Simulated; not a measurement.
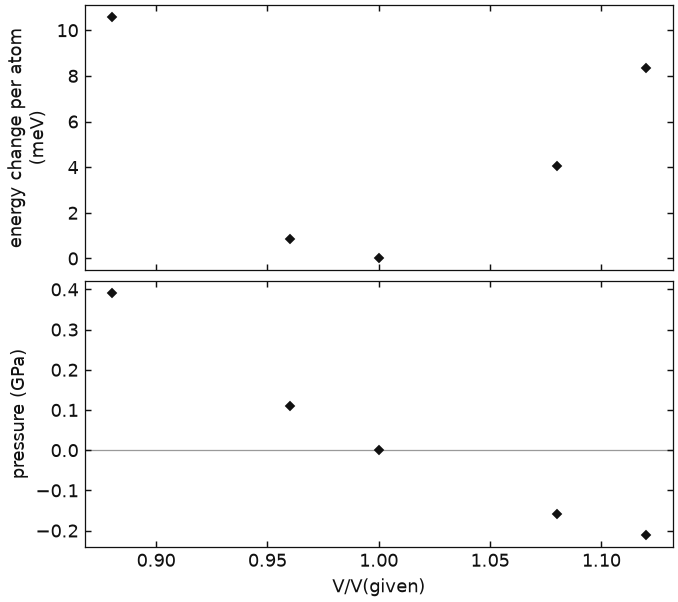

The plot gives the computed energy change per atom and pressure against V/V(given) for K, space group Pm-3m (No. 221).

The given structure:
```yaml
crystal:
  lattice:
    - [4.40831, 0.00000, 0.00000]
    - [0.00000, 4.40831, 0.00000]
    - [0.00000, 0.00000, 4.40831]
  atoms:
    - { symbol: K, position: [0.00000, 0.00000, 0.00000] }
```

Calculation: plane-wave DFT, scalar-relativistic PAW made under PBE with cores redone for the functional, no dispersion; the given relaxed cell is scaled uniformly, energy at zero smearing counts from the unscaled cell, pressure at the given Fermi-Dirac smearing is positive in compression. Level: revPBE, no spin polarisation.

- wave cutoff: 420 eV
- smearing width: 0.1 eV
- k mesh: 8×8×8

V(given) is 85.67 Å³/atom.

The points at V/V(given) 0.92 and 1.04 are left out of the plot. What values does the calculation give there?

| V/V(given) | energy change per atom (meV) | pressure (GPa) |
| --- | --- | --- |
| 0.92 | 4.21 | 0.24 |
| 1.04 | 1.18 | −0.08 |

Cost: 7 timed runs behind this (revPBE equation of state) took 0.64 to 1.2 s of wall time each (median 0.7 s), on 2 threads (processor not recorded). The program was a development build.
